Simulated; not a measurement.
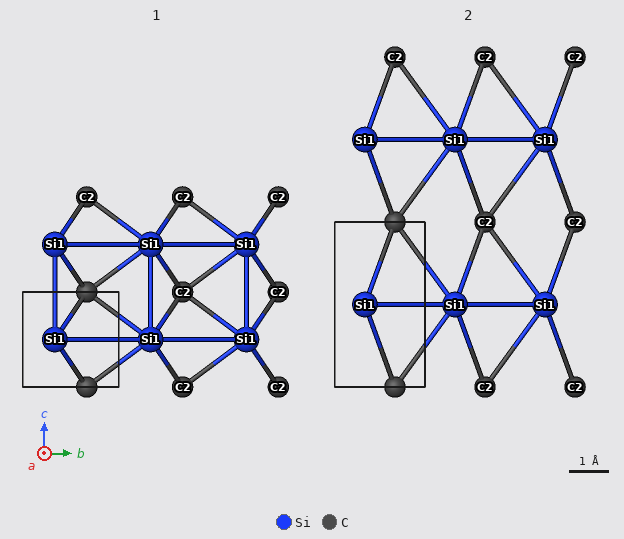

Two geometries of solid SiC (a generated structure, set up in P-6m2) (coarse preliminary run), drawn at one scale. One is the start of a relaxation, the other its converged end. The picture is a ball-and-stick view of the cell of the calculation, repeated 1 × 3 × 2 with one cell outlined, seen along the a axis.

These are results of an electronic-structure code, DFT PBE, scalar-relativistic, plane waves, PAW, not measurements. (plane-wave cutoff 420 eV; k-point mesh 6 × 6 × 4; occupations gaussian; smearing width 0.1 eV; no spin polarisation; cell and atoms relaxed; force threshold 0.04 eV/Å; at most 70 steps)

**Which one is relaxed?**

Structure 1 is the relaxed one. No atom moves by more than 0.005 Å relative to the cell. The drawn cell changes as follows: a = b 2.732 → 2.906 Å (+6.4 %), c 4.334 → 2.496 Å (−42.4 %); the volume changes by −34.8 %. Some distances before and after: Si1–Si1 4.334 → 2.496 Å, Si1–C2 2.680 → 2.091 Å, Si1–Si1 (another image) 2.732 → 2.906 Å. The space group stays P-6m2 (No. 187). The energy falls by 1606 meV per atom in 12 accepted moves (13 points after the start). All forces vanish by symmetry, so only the cell relaxes. Pressure: −21.04 GPa at the start and −0.10 GPa at the end. The SCF was repeated once at an unchanged geometry on a basis and grid sized afresh for the cell, which shifted the energy by 0.9 meV per atom at most. The run took 16 s on 1 thread of Intel(R) Xeon(R) Processor @ 2.70GHz, with other jobs on the host, peak memory 0.3 GiB.

Limits of the set-up: the k-point mesh may be coarse for a cell with partly filled bands.
